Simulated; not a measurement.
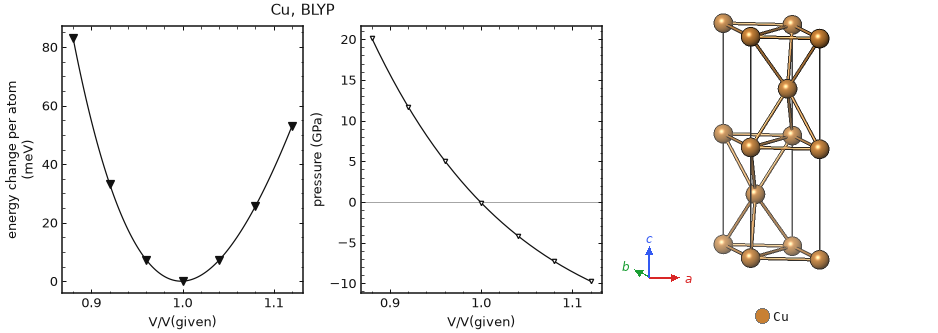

The figure shows the energy change per atom and pressure against V/V(given) for Cu, space group P6_3/mmc (No. 194). The conventional cell is drawn beside the plot.

The given structure:
```
CELL_PARAMETERS angstrom
2.62005 0.00000 0.00000
-1.31003 2.26903 0.00000
0.00000 0.00000 8.54957
ATOMIC_POSITIONS crystal
Cu 0.00000 0.00000 0.00000
Cu 0.00000 0.00000 0.50000
Cu 0.33333 0.66667 0.25000
Cu 0.66667 0.33333 0.75000
```

Computed with an electronic-structure code: plane-wave DFT, scalar-relativistic PAW made under PBE with cores redone for the functional, no dispersion; the given relaxed cell is scaled uniformly, energy at zero smearing counts from the unscaled cell, pressure at the given Fermi-Dirac smearing is positive in compression. Level: BLYP, no spin polarisation.

wave cutoff 420 eV; smearing width 0.1 eV; k mesh 15×15×4.

V(given) is 12.71 Å³/atom.

Give the fitted equation-of-state parameters.

Answer. A third-order Birch–Murnaghan fit gives V0 = 12.69 Å³/atom, B0 = 115 GPa and B′ = 5.2.

Read off the course of the pressure.

Answer. It falls from 20.15 GPa at V/V(given) 0.88 to −9.74 GPa at 1.12, and changes sign near 1.00.

Cost: 7 timed runs behind this (BLYP equation of state; inputs of 4 atoms) took 3.2 to 6.1 s of wall time each (median 3.6 s), on 2 threads of Arm Neoverse V2. The hosts were shared, and the program was a development build.
